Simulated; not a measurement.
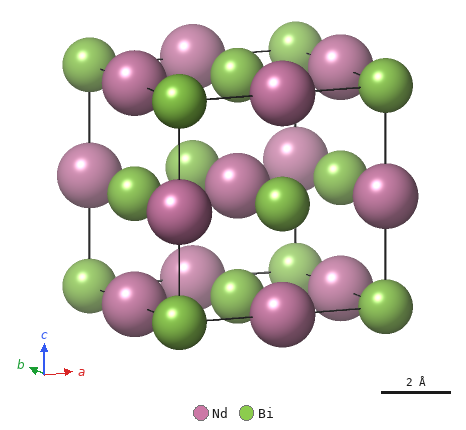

The image is a spheres-only drawing of a crystal, viewed slightly off an axis. Thin lines show the conventional unit cell, with boundary atoms drawn in all their periodic places.

Q: Work out the formula from the picture.

A: NdBi. The cell holds 4 Nd, 4 Bi, counting shared atoms by their share.

Q: To which lattice type does it belong?

A: Face-centred cubic.

Q: What is the Hermann-Mauguin symbol of the space group?

A: Fm-3m (No. 225), with Nd on 4b and Bi on 4a.

Q: Identify the structure type.

A: Rock salt (NaCl type).

Origin of the cell: a structure type known for this compound. The cell was then strained or its atoms displaced on purpose. The program was used for an electronic-structure calculation on it.

Cost: the PBEsol single point behind this (2 atoms in its input) took 7 s (wall time) on 4 threads (processor not recorded). The program was a development build.
